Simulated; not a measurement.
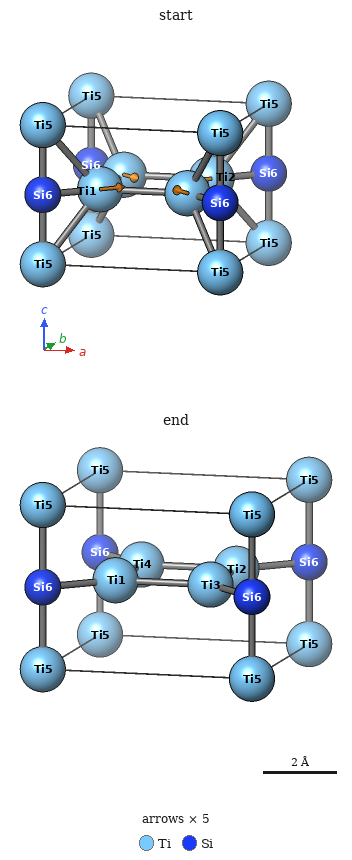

The structure of a crystal of Ti₅Si (a generated structure, set up in P4/mmm) (coarse preliminary run) before (top) and after (bottom) a relaxation, at one scale. The orange arrows give the displacements (the part carried along by the change of the cell is left out), 5 times their true length.

A ball-and-stick model of the cell of the calculation, seen slightly off an axis.

The calculation used DFT PBE, scalar-relativistic, plane waves, PAW.

The input:
```yaml
crystal:
  lattice:
    - [5.06481132, 0.0, 0.0]
    - [0.0, 5.06481132, 0.0]
    - [0.0, 0.0, 3.88594341]
  atoms:
    - { symbol: Ti, position: [0.25349198, 0.25349198, 0.5] }
    - { symbol: Ti, position: [0.74650802, 0.74650802, 0.5] }
    - { symbol: Ti, position: [0.74650802, 0.25349198, 0.5] }
    - { symbol: Ti, position: [0.25349198, 0.74650802, 0.5] }
    - { symbol: Ti, position: [0.0, 0.0, 0.0] }
    - { symbol: Si, position: [0.0, 0.0, 0.5] }
basis:
  ecutwfc: 420
kpoints:
  mp_grid: { grid: [4, 4, 4] }
hamiltonian:
  xc: pbe
scf:
  occupations: { method: gaussian, width: 0.1 }
  lower_state_search: "off"
output:
  forces: true
  stress: true
  eigenvalues: true
relax:
  adjacent_minimum: "off"
  f_tol: 0.04
  max_steps: 70
  cell: { stress_tol: 0.4 }
```

Run as
```bash
dft run input.yaml --threads 1 --pin off --max-ram 2560MiB --backend cpu --events-out ev --progress --plain --runs-dir out
```

Summarise the run.

After 6 accepted moves (8 points after the start) the energy has fallen by 2243 meV per atom. The largest force component goes from 9.4 to 0.036 eV/Å. The pressure goes from 81.23 to −0.18 GPa. At 2 points the geometry stayed and the basis and grid were re-selected for the new cell (energy shift of 49.5 meV per atom at most each time). The largest moves relative to the cell, 0.16 Å, are those of Ti1, Ti2, Ti3 and Ti4. Ti1 goes along [1 1 0]. Si stays in place. The volume changes by +64.1 %, with a = b 5.065 → 5.972 Å (+17.9 %), c 3.886 → 4.587 Å (+18.0 %). Near-neighbour distances that change, for instance: Ti1–Ti3 2.568 → 3.261 Å, Ti1–Ti5 2.659 → 3.252 Å, Ti1–Si6 1.816 → 2.306 Å, Ti5–Si6 1.943 → 2.293 Å. The space group stays P4/mmm (No. 123).

Limits of the set-up: the k-point mesh may be coarse for a cell with partly filled bands.

Run time: the PBE cell relaxation behind this (6 atoms in its input) took 21 s of wall time on one thread of AMD EPYC 9R45 (Zen 5), with a peak memory of 0.51 GiB. The host was shared, and the program was a development build.
